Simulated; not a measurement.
SnSe

```
Sn Se
1.0
     5.96578   -0.00003   -0.00044
     0.00018    5.96577    0.00025
    -0.00045    0.00014    5.96579
Sn Se
4 4
Direct
  0.50005 0.49998 0.99998
  0.99996 0.50000 0.50003
  0.49995 0.00002 0.50001
  0.00004 0.99999 0.99998
  0.99998 0.00001 0.49998
  0.49998 0.50002 0.49999
  0.00001 0.50001 0.00001
  0.50002 0.00000 0.99999
```

Space group Fm-3m (the run itself found P1); a generated structure, not necessarily the stable one.

Theory: DFT PBE+D3(BJ), scalar-relativistic, plane waves, PAW.

> What will maps of the valence pseudo-density and electron localisation function show?

Sn–Se (2.98 Å): ρ is about 0.23 e/Å³ halfway; the ELF is about 0.40 at the midpoint.

> Metal or insulator at this level of theory?

It is gapped, with a Kohn–Sham gap of 0.70 eV at the computed k-points (the band edges may lie off the mesh, which would make the gap smaller).

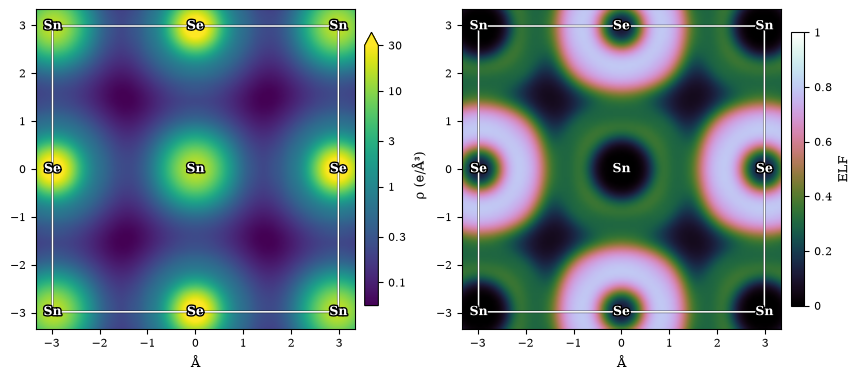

Computed valence pseudo-density and electron localisation function on the (100) plane of the conventional cell, in this order. 

In a PAW calculation such maps are meaningful between the atoms, not at the nuclei.

The PBE+D3(BJ) single point behind this (8 atoms in its input) took 58 s on 2 threads of Intel Xeon at 2.5 GHz (Skylake/Cascade Lake), with a peak memory of 0.69 GiB. The command was `dft run input.yaml --threads 2 --pin off --max-ram 5120MiB --backend cpu --events-out ev --progress --plain --runs-dir out`. The host was shared, so the time is rough. The program was a development build.
